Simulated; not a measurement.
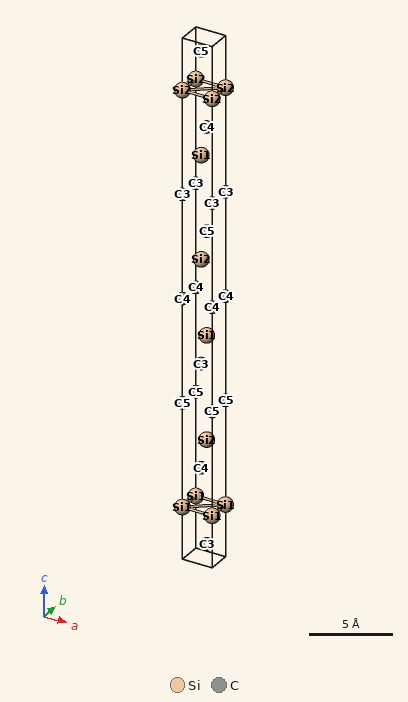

Figure 1. The input geometry of the first run (ball-and-stick view of the cell 3 times as large as that of the calculation, set on its symmetry axes, seen slightly off an axis; atoms are numbered from 1 in the order of the input). An atom can appear more than once, as a periodic image.

## Si$_{2}$C$_{3}$: a changed input and its effect

System: Si$_{2}$C$_{3}$ (5 atoms in the cell).
Method of the first run: DFT PBE, scalar-relativistic, plane waves, PAW, spin-polarised.

The structure was made by a generator, so it may or may not be a known phase. Text and figures count atoms from 1; the logs count them from 0 in places.

**The input, the first run**
```yaml
crystal:
  lattice:
    - [1.34509688, 0.77659205, 10.98267006]
    - [-1.34509688, 0.77659205, 10.98267006]
    - [0.0, -1.55318409, 10.98267006]
  atoms:
    - { symbol: Si, position: [0.1, 0.1, 0.1] }
    - { symbol: Si, position: [0.9, 0.9, 0.9] }
    - { symbol: C, position: [0.7, 0.7, 0.7], spin: 1.0 }
    - { symbol: C, position: [0.5, 0.5, 0.5], spin: 1.0 }
    - { symbol: C, position: [0.3, 0.3, 0.3], spin: 1.0 }
basis:
  ecutwfc: 420
kpoints:
  mp_grid: { grid: [6, 6, 6] }
hamiltonian:
  xc: pbe
scf:
  occupations: { method: gaussian, width: 0.1 }
  lower_state_search: "off"
output:
  forces: true
  stress: true
  eigenvalues: true
  populations: true
magnetization:
  spin_polarized: true
```

Launched with:
```bash
dft run input.yaml --threads 1 --pin off --max-ram 2560MiB --backend cpu --events-out ev --progress --plain --runs-dir out
```

Hardware: 1 thread of Intel Xeon @ 2.50GHz (Skylake/Cascade Lake), 189 GiB of memory available, shared host.

**Output, shortened to warnings, some set-up lines, iterations and results (the first run)**
```
WARN: the starting moments were not kept: the SCF closed with an absolute magnetisation of 2.7e-6 μB, where they sum to 3 μB in size (3 sites). That is at most 0.1 of that sum. Measured as dr2_m measures the in/out step, that magnetisation stands 1.5e-12 eV from none, at or under the dr2_threshold of 1.0e-7 eV: it is no larger than a step whose dr2_m would equal this threshold. The system may …
Basis set: ecut = 420 eV, 1375 PW (Γ), FFT grids on a1−a3, a2−a3, a3, exchange–correlation on 36×36×150 points (8 copies of the dense FFT grid, shifted against one another)
Symmetry: 12 space group operations
k-points: 32 of 216
Initial density: superposition of atomic densities (chi_scale 0.1, normalization cell, long waves kept (reshape's long-wave potential 0.70 eV rms))
[...]
SCF iter   1: F=—  HF=-2008.803057 eV  |F-HF|=—  |Δ(HF+E_count)|=         —  Δρ=4.72e-2 (↑4.72e-2 ↓3.02e-2)  dr2=3.06e1  dr2_m=3.08e-1  M=1.305 μB ∫|m|=1.329 μB  β_m=0.30  …
SCF iter   2: F=—  HF=-2007.977350 eV  |F-HF|=—  |Δ(HF+E_count)|=   8.26e-1  Δρ=2.56e-2 (↑2.56e-2 ↓1.43e-2)  dr2=2.87e0  dr2_m=1.80e-1  M=1.194 μB ∫|m|=1.219 μB  β_m=0.30  …
SCF iter   3: F=—  HF=-2007.931886 eV  |F-HF|=—  |Δ(HF+E_count)|=   4.55e-2  Δρ=1.78e-2 (↑1.19e-2 ↓1.78e-2)  dr2=8.01e-1  dr2_m=9.54e-2  M=1.153 μB ∫|m|=1.168 μB  β_m=0.30  …
SCF iter   4: F=—  HF=-2007.925532 eV  |F-HF|=—  |Δ(HF+E_count)|=   6.35e-3  Δρ=1.35e-2 (↑1.35e-2 ↓1.08e-2)  dr2=1.58e-1  dr2_m=7.60e-2  M=0.999 μB ∫|m|=1.014 μB  β_m=0.30  …
SCF iter   5: F=—  HF=-2007.965027 eV  |F-HF|=—  |Δ(HF+E_count)|=   3.95e-2  Δρ=1.19e-2 (↑1.19e-2 ↓9.66e-3)  dr2=4.87e-1  dr2_m=6.13e-2  M=0.836 μB ∫|m|=0.857 μB  β_m=0.30  …
[... 15 lines ...]
SCF iter  21: F=-2008.071324 eV  HF=-2008.071324 eV  |F-HF|=4.10e-9  |Δ(HF+E_count)|=   2.42e-9  Δρ=8.74e-7 (↑8.74e-7 ↓7.52e-7)  dr2=4.72e-9  dr2_m=1.98e-10  M=-0.000 μB …
SCF iter  22: F=-2008.071324 eV  HF=-2008.071324 eV  |F-HF|=3.23e-10  |Δ(HF+E_count)|=  2.86e-10  Δρ=4.88e-7 (↑3.78e-7 ↓4.88e-7)  dr2=5.03e-10  dr2_m=9.12e-11  M=-0.000 μB …
SCF iter  23: F=-2008.071324 eV  HF=-2008.071324 eV  |F-HF|=1.23e-10  |Δ(HF+E_count)|=  1.08e-10  Δρ=2.63e-7 (↑1.98e-7 ↓2.63e-7)  dr2=1.75e-10  dr2_m=2.88e-11  M=0.000 μB …
SCF iter  24: F=-2008.071324 eV  HF=-2008.071324 eV  |F-HF|=1.64e-11  |Δ(HF+E_count)|=  5.46e-11  Δρ=6.67e-8 (↑5.89e-8 ↓6.67e-8)  dr2=1.97e-11  dr2_m=2.05e-12  M=0.000 μB …
SCF 1 converged in 24 iterations: F = -2008.071324 eV  dr2 = 1.97e-11
SCF converged after 24 iterations
Magnetization: 0.0000 μB (10.0000 up, 10.0000 down)
Absolute magnetization: 0.0000 μB (∫|ρ↑−ρ↓|, with the PAW one-centre terms)
Spin contamination: 0.0000 ħ² per cell (⟨S²⟩ above its minimum at these occupations)
Per-site moments (μB) at R_I (Å): [(6.168539540255747e-8, 1.1097049266519838), (6.168539539510879e-8, 1.1097049266519838), (2.211406217855546e-7, 1.1097049266519838), (1.0121491948211239e-6, 1.1097049266519838), (2.211406218066283e-7, 1.1097049266519838)]
Free energy (F): -2008.071324 eV
Harris-Foulkes:  -2008.071324 eV  (|F-HF|=1.64e-11)
Internal energy: -2008.052056 eV  (E = F + TS)
E sigma→0 (E₀):  -2008.061690 eV
Entropy (-TS):   -0.019268 eV (-3.854 meV/atom)
Fermi energy:    6.207636 eV
--- Per-component energies (eV) ---
  E_band       = 18.446382
  E_kinetic    = 290.216890
  E_local      = -230.229381  (includes V_loc(G=0)·N_el)
  E_nonlocal   = 135.885397
  E_hartree    = 45.043304
  E_xc         = -240.345328
  E_vxc        = -252.984332  (∫ρ·V_xc dr)
  E_paw        = -1314.495044  (= ΣΔE_a)
  E_vpaw       = -14.528828  (= ΣTr[D̂ρ^β])
  E_aug_tail   = 0.000015  (compensation charges beyond the density's cutoff)
  E_ewald      = -694.127910
  E_smearing   = -0.019268  (= −TS)
  E_closure    = 0.000000  (closes the sum)
  Σ components = -2008.071324   (vs F -2008.071324, Δ=0.00e0)
--- Forces (eV/Å), atoms counted from 1 ---
  atom   1  Si     0.00000000     0.00000000     0.02482807
  atom   2  Si     0.00000000    -0.00000000    -0.02482807
  atom   3  C     -0.00000000    -0.00000000    -0.01885952
  atom   4  C      0.00000000    -0.00000000     0.00000000
  atom   5  C     -0.00000000     0.00000000     0.01885952
  max |Σ_I F_I| component: 8.10e-18 eV/Å
--- Stress (GPa, compression-positive) ---
      -14.118858       0.000000       0.000000
        0.000000     -14.118858      -0.000000
        0.000000      -0.000000     -30.696475
  P = ⅓ Tr σ = -19.6447 GPa (-196.447 kbar)
--- Löwdin populations: 5 sites ---
  site symbol       q [e]    m [muB]
     0     Si      3.5903    -0.0000
     1     Si      3.5903    -0.0000
     2      C      4.1449     0.0000
     3      C      4.3159     0.0000
     4      C      4.1449     0.0000
  spilling = 0.010680 (of n_electrons = 20.000000)
```

The input of the second run differs as follows (lines with − go, lines with + come):
```diff
-    - { symbol: C, position: [0.7, 0.7, 0.7], spin: 1.0 }
-    - { symbol: C, position: [0.5, 0.5, 0.5], spin: 1.0 }
-    - { symbol: C, position: [0.3, 0.3, 0.3], spin: 1.0 }
+    - { symbol: C, position: [0.7, 0.7, 0.7] }
+    - { symbol: C, position: [0.5, 0.5, 0.5] }
+    - { symbol: C, position: [0.3, 0.3, 0.3] }
-  populations: true
-magnetization:
-  spin_polarized: true
```

Predict how the results change.

The energy is the same within 0.01 meV per atom. The SCF takes 7 iterations against 24. On the same kind of shared host the second run took about 0.18 times as long. The two runs start from different initial densities, which also moves the count.

**Output, shortened to warnings, some set-up lines, iterations and results (the second run)**
```
Basis set: ecut = 420 eV, 1375 PW (Γ), FFT grids on a1−a3, a2−a3, a3, exchange–correlation on 36×36×150 points (8 copies of the dense FFT grid, shifted against one another)
Symmetry: 12 space group operations
k-points: 32 of 216
Initial density: superposition of atomic densities (neutral atoms: chi_scale 0, normalization atom), corrected by the library's trained network
[...]
SCF iter   1: F=—  HF=-2008.073176 eV  |F-HF|=—  |Δ(HF+E_count)|=         —  Δρ=5.85e-3  dr2=1.51e-2  ethr=1.77e-3  ⟨swp⟩=5.5  Hψ=2652  notcnv=0
SCF iter   2: F=—  HF=-2008.071989 eV  |F-HF|=—  |Δ(HF+E_count)|=   1.19e-3  Δρ=3.13e-3  dr2=8.01e-3  ethr=7.53e-5  ⟨swp⟩=1.0  Hψ=736  notcnv=0
SCF iter   3: F=—  HF=-2008.071638 eV  |F-HF|=—  |Δ(HF+E_count)|=   3.51e-4  Δρ=7.57e-4  dr2=6.92e-3  ethr=4.01e-5  ⟨swp⟩=1.8  Hψ=605  notcnv=0
SCF iter   4: F=—  HF=-2008.071395 eV  |F-HF|=—  |Δ(HF+E_count)|=   2.43e-4  Δρ=2.44e-4  dr2=3.83e-4  ethr=3.46e-5  ⟨swp⟩=1.0  Hψ=451  notcnv=0
SCF iter   5: F=—  HF=-2008.071385 eV  |F-HF|=—  |Δ(HF+E_count)|=   9.50e-6  Δρ=6.31e-5  dr2=4.79e-6  ethr=1.92e-6  ⟨swp⟩=1.0  Hψ=451  notcnv=0
SCF iter   6: F=—  HF=-2008.071324 eV  |F-HF|=—  |Δ(HF+E_count)|=   6.17e-5  Δρ=8.60e-6  dr2=7.37e-8  ethr=5.00e-10  ⟨swp⟩=5.5  Hψ=2302  notcnv=0
SCF iter   7: F=-2008.071324 eV  HF=-2008.071324 eV  |F-HF|=8.04e-9  |Δ(HF+E_count)|=   1.31e-8  Δρ=1.91e-6  dr2=9.87e-9  ethr=3.68e-10  ⟨swp⟩=2.0  Hψ=1651  notcnv=0
SCF 1 converged in 7 iterations: F = -2008.071324 eV  dr2 = 9.87e-9
SCF converged after 7 iterations
Free energy (F): -2008.071324 eV
Harris-Foulkes:  -2008.071324 eV  (|F-HF|=8.04e-9)
Internal energy: -2008.052055 eV  (E = F + TS)
E sigma→0 (E₀):  -2008.061690 eV
Entropy (-TS):   -0.019268 eV (-3.854 meV/atom)
Fermi energy:    6.207634 eV
--- Per-component energies (eV) ---
  E_band       = 18.446356
  E_kinetic    = 290.217081
  E_local      = -230.229761  (includes V_loc(G=0)·N_el)
  E_nonlocal   = 135.885333
  E_hartree    = 45.043580
  E_xc         = -240.345336
  E_vxc        = -252.984348  (∫ρ·V_xc dr)
  E_paw        = -1314.495057  (= ΣΔE_a)
  E_vpaw       = -14.528837  (= ΣTr[D̂ρ^β])
  E_aug_tail   = 0.000015  (compensation charges beyond the density's cutoff)
  E_ewald      = -694.127910
  E_smearing   = -0.019268  (= −TS)
  E_closure    = -0.000000  (closes the sum)
  Σ components = -2008.071324   (vs F -2008.071324, Δ=0.00e0)
--- Forces (eV/Å), atoms counted from 1 ---
  atom   1  Si     0.00000000     0.00000000     0.02488403
  atom   2  Si     0.00000000    -0.00000000    -0.02488403
  atom   3  C     -0.00000000    -0.00000000    -0.01885708
  atom   4  C      0.00000000     0.00000000     0.00000000
  atom   5  C     -0.00000000     0.00000000     0.01885708
  max |Σ_I F_I| component: 1.16e-17 eV/Å
--- Stress (GPa, compression-positive) ---
      -14.118814       0.000000       0.000000
        0.000000     -14.118814      -0.000000
        0.000000      -0.000000     -30.696626
  P = ⅓ Tr σ = -19.6448 GPa (-196.448 kbar)
```

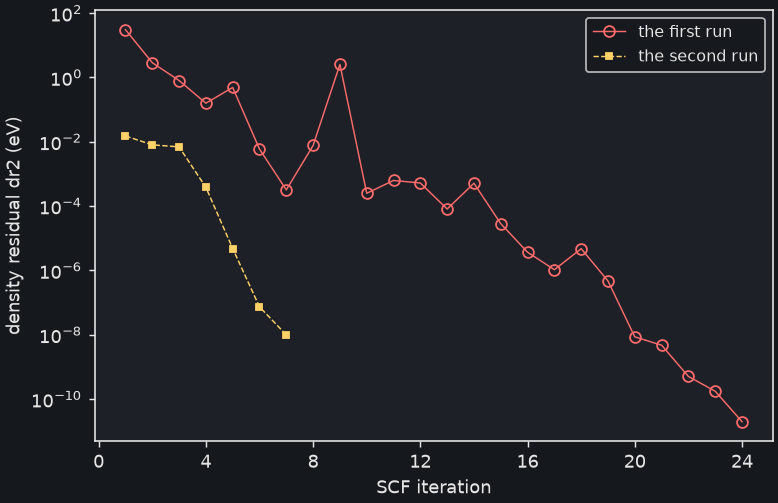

Figure 2. Convergence of the two runs: density residual dr2 against the SCF iteration. The first run takes 24 iterations in all, and the second run takes 7.

**The two runs side by side**

```csv
quantity,the first run,the second run
outcome,converged,converged
free energy per atom (eV),−401.6143,−401.6143
"energy per atom, smearing taken to zero (eV)",−401.6123,−401.6123
gap on the mesh (eV),0.00,0.00
net moment of the cell (μB),0.00,–
absolute moment of the cell (μB),0.00,–
pressure (GPa),−19.64,−19.64
largest force (eV/Å),0.025,0.025
SCF iterations,24,7
irreducible k-points,32,32
plane waves at Γ,1375,1375
wall time (shared host),23 s,4.1 s
```

For the first run: Warnings: starting moments were lost or changed.
